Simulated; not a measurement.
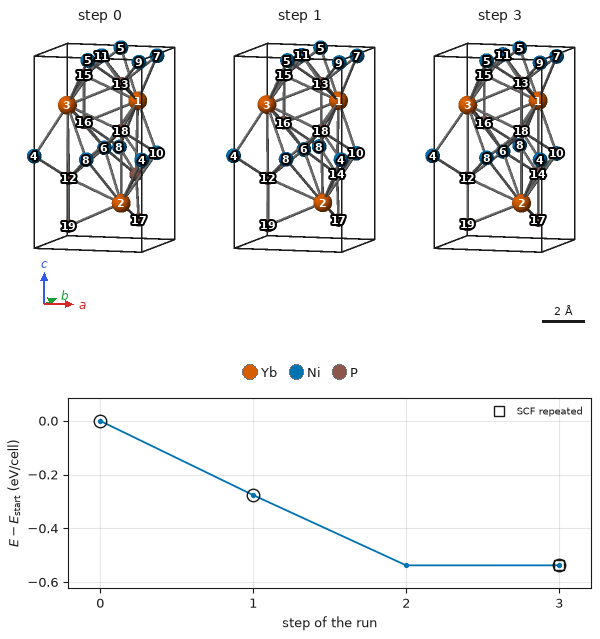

Frames of a relaxation of a defect cell of composition Yb3Ni8P8, marked on the history of the run. Style: ball-and-stick. Shown: the cell of the calculation (origin shifted), slightly off an axis.

Atoms near the defect were shaken at random by about 0.05 Å in each direction, so part of the fall in energy undoes that.

Theory: DFT PBE, scalar-relativistic, plane waves, PAW.

Input file:
```yaml
crystal:
  lattice:
    - [3.8630284491, -3.8630284491, 0.0]
    - [-3.8630284491, -3.8630284491, 0.0]
    - [0.0, 0.0, -9.4021405281]
  atoms:
    - { symbol: Yb, position: [0.5, 0.0, 0.5] }
    - { symbol: Yb, position: [0.5, 0.5, 0.0] }
    - { symbol: Yb, position: [1.0, 0.5, 0.5] }
    - { symbol: Ni, position: [0.765983667, 0.2561992012, 0.2462390753] }
    - { symbol: Ni, position: [0.2685662672, 0.2433737766, 0.7555194841] }
    - { symbol: Ni, position: [0.268401235, 0.7466763022, 0.2672291836] }
    - { symbol: Ni, position: [0.7475670849, 0.7790246245, 0.7541245665] }
    - { symbol: Ni, position: [0.2548743093, 0.2430844745, 0.2389035219] }
    - { symbol: Ni, position: [0.7408154836, 0.256218229, 0.7546592467] }
    - { symbol: Ni, position: [0.7551364099, 0.7435449518, 0.2513436717] }
    - { symbol: Ni, position: [0.2460044515, 0.7337826315, 0.7475587827] }
    - { symbol: P, position: [0.0124621891, 0.5034540257, 0.1209290968] }
    - { symbol: P, position: [0.5, 0.5, 0.6222455086] }
    - { symbol: P, position: [0.4866415302, 0.9941847203, 0.1173650485] }
    - { symbol: P, position: [0.0, 1.0, 0.6222455086] }
    - { symbol: P, position: [0.0, 0.0, 0.3777544914] }
    - { symbol: P, position: [0.5085319925, 0.0055493277, 0.8804134812] }
    - { symbol: P, position: [0.5, 0.5, 0.3777544914] }
    - { symbol: P, position: [0.0094590565, 0.5033058851, 0.8710141594] }
basis:
  ecutwfc: 420
  xc_grid: 2
kpoints:
  mp_grid: { grid: [4, 4, 2], shift: [0.5, 0.5, 0.5] }
hamiltonian:
  xc: pbe
scf:
  occupations: { method: gaussian, width: 0.05 }
output:
  forces: true
  stress: false
  eigenvalues: true
  write_density: true
  write_potential: true
  elf: true
  volumetric_format: npy
relax:
  adjacent_minimum: "off"
  f_tol: 0.03
  max_steps: 40
```

Run as
```bash
dft run input.yaml --threads 8 --pin off --max-ram 14336MiB --backend cpu --events-out ev --progress --plain --runs-dir out
```

Q: Describe the path.

A: Over 2 accepted moves (3 points after the start) the energy falls by 0.538 eV per cell of the calculation. Largest force component: 1.2 eV/Å at the start, 0.022 eV/Å at the end. 1 step only repeated the SCF at the same geometry. The atom that moves furthest is Ni6 (0.19 Å along [−2 0 −3]). By element the largest moves are Ni 0.19 Å, P 0.11 Å, Yb 0.02 Å. The lattice vectors keep their values. Some distances before and after: Yb1–Ni6 2.882 → 3.057 Å, Ni4–P14 2.418 → 2.269 Å, Ni6–P18 2.121 → 2.266 Å, Ni11–P17 2.413 → 2.273 Å. The run took 82 s on 8 threads of Intel(R) Xeon(R) Platinum 8259CL CPU @ 2.50GHz (Skylake/Cascade Lake) (shared host), peak memory 2.1 GiB. From step 0 to 1: Yb2 moves most (0.09 Å), energy −0.276 eV per cell of the calculation. From step 1 to 3: Ni7 moves most (0.12 Å), energy −0.261 eV per cell of the calculation.

```csv
step,"E − E(0), meV/atom","largest force component, eV/Å",note
0,0.00,1.1954,
1,-14.53,0.6928,
2,-28.29,0.0222,
3,-28.29,0.0225,"same geometry, SCF repeated"
```

Limits of the set-up: the periodic images lie only 5.5 Å apart, so the values are limited by the cell's size; an element that often carries a moment was run without spin polarisation; 4f states are treated without a Hubbard U.
